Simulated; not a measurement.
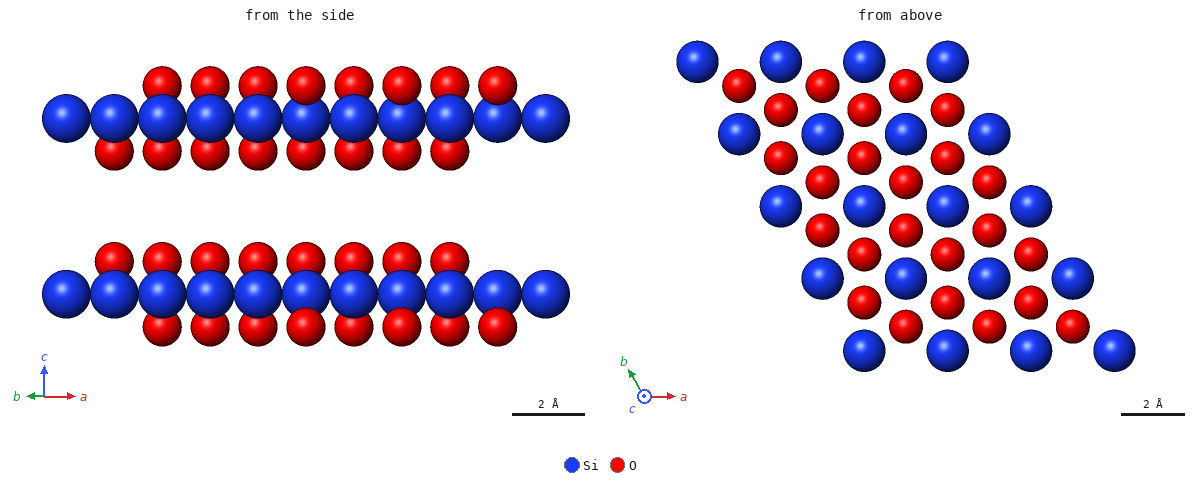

A spheres-only picture of a periodic slab, seen from the side and from above. The surface normal points up in side views; the vacuum is left out. 3×4 cells are drawn in the plane, with atoms at the edges repeated.

The cell holds 2 Si, 4 O.

**Are the two faces alike, and what ends them?**

The top face ends in O, the bottom face in O. The two faces are alike.

**How far apart are the outermost atoms along the normal?**

About 7 Å from the lowest to the highest atom.

**Go down through the slab and list the planes.**

Six planes: O / Si / O / O / Si / O.

The structure comes from a structure type filled with these elements by a generator (whether the compound takes this form wasn't checked). A relaxation with the program, DFT PBE+D3(BJ), scalar-relativistic, plane waves, PAW gave the geometry drawn.

Timing: the PBE+D3(BJ) cell relaxation behind this (6 atoms in its input) took 82 s of wall time on one thread of Intel Xeon Platinum 8259CL (Skylake/Cascade Lake), with a peak memory of 0.54 GiB. The host was shared, so the time is rough. The program was a development build.
